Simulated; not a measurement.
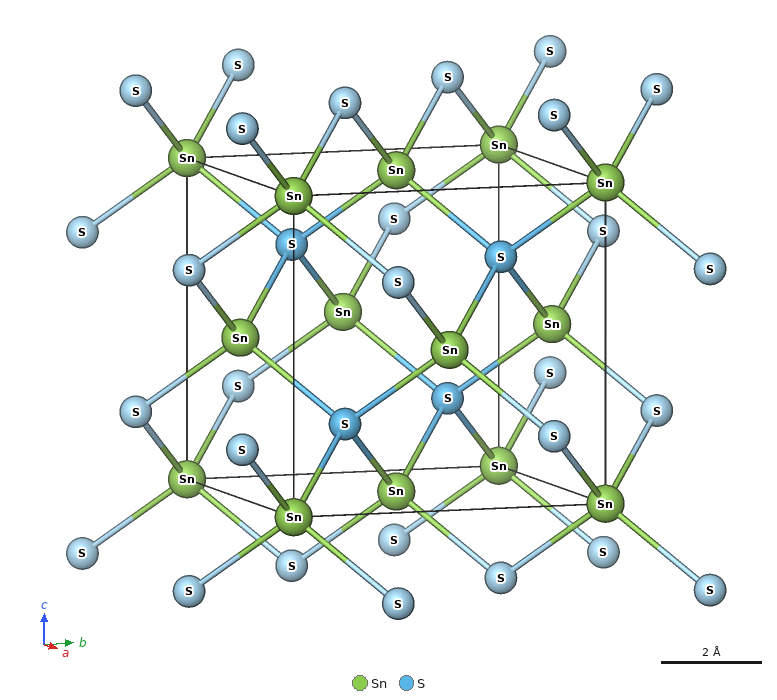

Drawn in the ball-and-stick manner and seen slightly off an axis. The lines enclose the drawn cell (a repeat of the simulation cell); boundary atoms appear with their images. The first bonded neighbours in the surrounding cells are also shown, in fainter colours.

SnS, a = 6.480 Å, b = 6.611 Å, c = 6.480 Å, α = 90.00°, β = 90.00°, γ = 90.00°. Strictly the space group is I-4m2 (No. 119, within 0.01 Å). It is a distorted form of a face-centred cubic structure, space group F-43m (No. 216) within 0.25 Å: zinc blende (sphalerite type). The structure was taken from a structure type filled with these elements by a generator (whether the compound takes this form wasn't checked). The cell was then strained or its atoms displaced on purpose. It went into a calculation with the program.

This one geometry was computed with an electronic-structure code (DFT, plane waves, PAW) at three levels of theory: PBE, HSE06 and r2SCAN. It was relaxed with r2SCAN and then strained.

Q: How does the band gap change with the level of theory?

A: PBE: a gap of 0.13 eV, indirect; r2SCAN: a gap of 0.17 eV, indirect; HSE06: a gap of 0.51 eV, indirect.

Q: Collect the results in a table.

A:
| level | cutoff (eV) | k-mesh of the run's cell | gap (eV) | pressure (GPa) |
| --- | --- | --- | --- | --- |
| PBE | 420 | 8×8×8 | 0.13 | 0.0 |
| HSE06 | 420 | 6×6×6 | 0.51 | -0.5 |
| r2SCAN | 500 | 8×8×8 | 0.17 | -0.8 |

Gaps are taken on the k-mesh, the band path or extra points of each run.

Wall time of the runs with 2 atoms in the input: PBE single point, 3.9 s; r2SCAN single point, 9.8 s; HSE06 single point, 90 s. They ran on 4 threads of Arm Neoverse N1. Launch command: `dft run input.yaml --threads 4 --pin off --max-ram 3686MiB --backend cpu --events-out ev --progress --plain --runs-dir out`. Each time covers all that its run computed. The hosts were shared, and the program was a development build.
